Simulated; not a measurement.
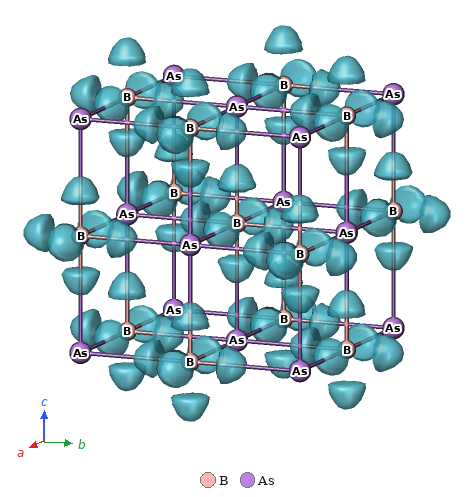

Figure 1: BAs. Isosurface of the electron localisation function at 0.7 (cyan), seen slightly off an axis. Core shells and regions of very low density are left out. Sticks mark near contacts.

Space group Fm-3m; a structure generated by program, which may or may not match a known phase.

Theory: DFT PBE, scalar-relativistic, plane waves, PAW.

In a PAW calculation such maps are meaningful between the atoms, not at the nuclei.

### Identify the bonds, lone pairs and shells in this picture.

At this value the surface marks out 24 regions between bonded As–B atoms, counted in one cell of 8 atoms. Regions shared between cells count once. Along the contacts the grid gives the following. B–As (2.31 Å): the ELF peaks at about 0.80 between the atoms.

### Does the calculation make it a metal, or give it a gap?

It has no gap at the Fermi level in this calculation.

### What Bader charges does the calculation give?

Electrons move from As towards B. Bader charges: B −0.18 and As +0.18 e.

Time and hardware: the PBE single point behind this (2 atoms in its input) took 76 s of wall time on one thread of Intel Xeon at 2.5 GHz (Skylake/Cascade Lake), with a peak memory of 0.39 GiB. The host was shared, so the time is rough. The program was a development build.
